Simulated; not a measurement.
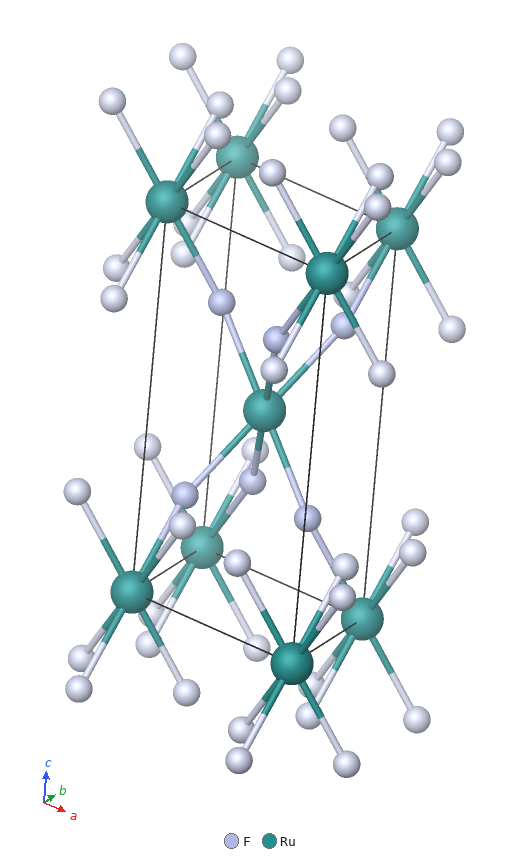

The image is a ball-and-stick drawing of a crystal, viewed slightly off an axis. The simulation cell is drawn as a box. Bonded atoms from the next cells complete the picture, in fainter colours.

```xyz
8
Lattice="1.3354 -4.1781 0.0000 0.0000 2.3024 -3.7334 5.8683 4.1781 0.0000" Properties=species:S:1:pos:R:3 pbc="T T T"
F     5.5140    1.3788   -2.8001
F     4.7350    2.8564   -1.2443
F     5.2915    0.7319   -0.6224
F     1.6897    0.9236   -0.9334
F     2.4686   -0.5540   -2.4891
F     1.9122    1.5706   -3.1110
Ru    0.0000    0.0000    0.0000
Ru    3.6018    1.1512   -1.8667
```

Electronic-structure method: DFT, PAW plane waves, r2SCAN. Parameters: plane waves up to 500 eV, an 8×8×8 mesh of k-points, Fermi-Dirac smearing of 0.1 eV, no spin polarisation. The pressure of the cell is -12 GPa.

> What net charge does each kind of atom have (Bader)?

Ru +1.77 e; F -0.59 e.

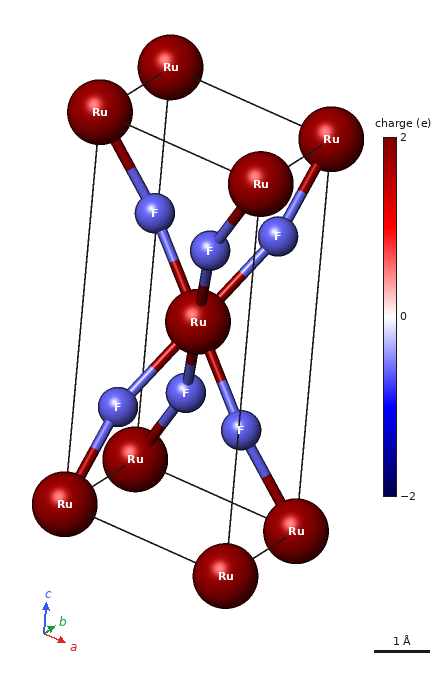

The atoms coloured by those charges.

Where the cell comes from: a generated cell, made by putting these elements into a known structure type (the compound may or may not exist in this form). No relaxation was applied. It was the input of a calculation with the program.

At this level of theory the cell isn't at rest (stretched, at -12 GPa and force components up to 0.8 eV/Å), so its distances can differ from those at equilibrium, the more so the softer the solid.

The run behind this (8 atoms in its input) took 96 s of wall time on one thread (processor not recorded). The program was a development build.
